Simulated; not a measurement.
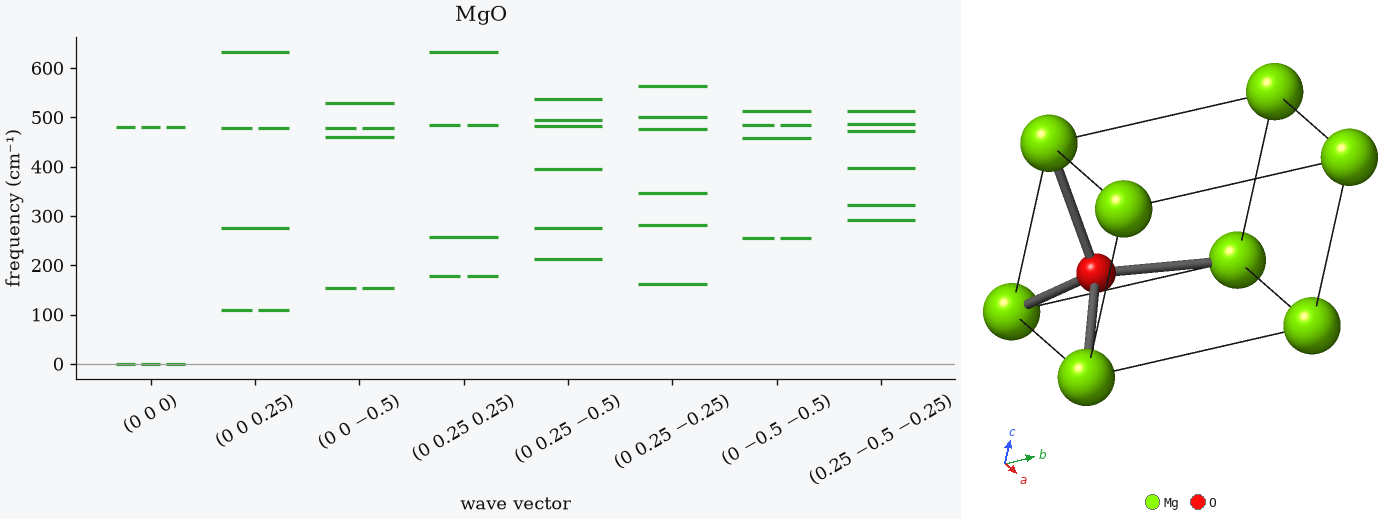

Calculation: harmonic phonon frequencies at the irreducible points of a q mesh with atoms at rest in the given cell, q in fractions of the reciprocal cell vectors, no long-range term at q = 0, imaginary frequencies are negative, the first points where there are many; plane waves with PAW datasets. Level: PBE, no spin polarisation.

- wave cutoff: 420 eV
- k mesh: 8×8×8
- occupations: fixed
- pressure: 0 GPa
- phonon method: linear response
- q mesh: 4×4×4

Structure:
```xyz
2
Lattice="0.0000 2.3062 2.3062 2.3062 0.0000 2.3062 2.3062 2.3062 0.0000" Properties=species:S:1:pos:R:3 pbc="T T T"
Mg    0.0000    0.0000    0.0000
O     1.1531    1.1531    1.1531
```

**Figure.** Phonon frequencies at several wave vectors (in fractions of the reciprocal vectors of the given cell) for MgO, space group F-43m (No. 216) (cell built by us, not taken from a database). Imaginary frequencies are drawn as negative. The cell is drawn beside the plot.

No frequency is imaginary, so the structure is stable to these displacements at the wave vectors computed. The highest mode among the wave vectors computed lies at 632.1 cm⁻¹, at (0 0 0.25) (at the zone centre itself the field of polar modes is left out).

Timing: the PBE phonon run behind this took 2.4 min (wall time) on one thread of Arm Neoverse V1, with a peak memory of 0.64 GiB. Launch command: `dft run input.yaml --threads 1 --pin off --max-ram 2048MiB --backend cpu --events-out ev --progress --plain --runs-dir out`. The host was shared, and the program was a development build.
